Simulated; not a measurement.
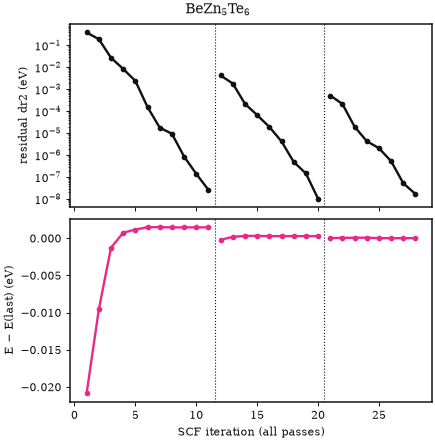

The plot shows the SCF iterations of a calculation: density residual dr2, Harris–Foulkes energy less its last value. Each stretch between dotted lines is the SCF of one geometry step of a relaxation. The starting density is a sum of atomic densities corrected by a trained network.

System: BeZn5Te6 (Pmm2, 12 atoms in the cell).
Method: DFT PBE, scalar-relativistic, plane waves, PAW; cutoff 420 eV, 10×4×10 k-mesh, Gaussian smearing of 0.1 eV.

### Was self-consistency reached?

It was still iterating, at step 28, when the time limit ended it. There are 3 passes, of 11, 9 and 8 iterations. In pass 3, the residual is still falling at the last step (down to 1.7 × 10⁻⁸).

The PBE cell relaxation behind this was stopped at its time limit after 7.6 min of wall time on one thread of AMD EPYC 9R45 (Zen 5). Shared host; development build.
